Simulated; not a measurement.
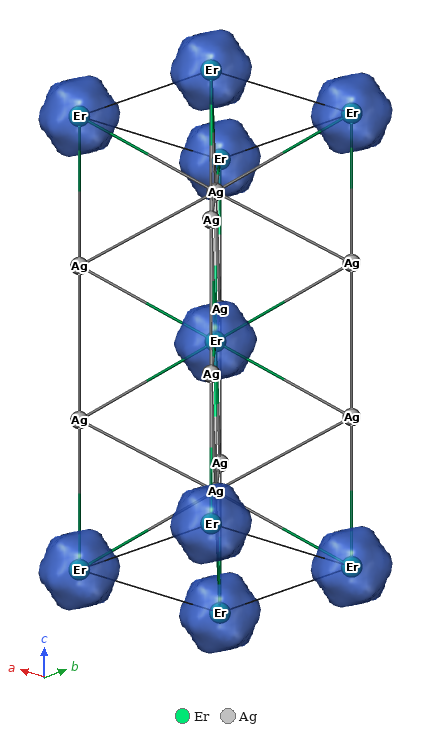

The picture shows: ErAg2. Isosurface of the magnetisation density (up minus down) at +0.3 e/Å³ (blue), seen at an oblique angle. Sticks mark near contacts.

Space group I4/mmm; started from the MoSi2 prototype; computed pressure about 3 GPa in this cell; the SCF solution may not be the lowest one; Hubbard U of 6 eV on Er f only; spin-polarised.

The calculation used DFT PBE+U, scalar-relativistic, plane waves, PAW.

Which atoms carry the moments, and with what signs?

Answer. The spin density sits on Er: +3.0 μB (×2) in one cell of 6 atoms: parallel moments, as they must be, since the calculation's own cell holds one magnetic site. The cell of the calculation (3 atoms) carries 3.1 μB of net spin moment.

Time and hardware: the PBE+U single point behind this (3 atoms in its input) took 2 min (wall time) on 4 threads of Arm Neoverse V2, with a peak memory of 5.5 GiB. The host was shared with other jobs. The program was a development build.
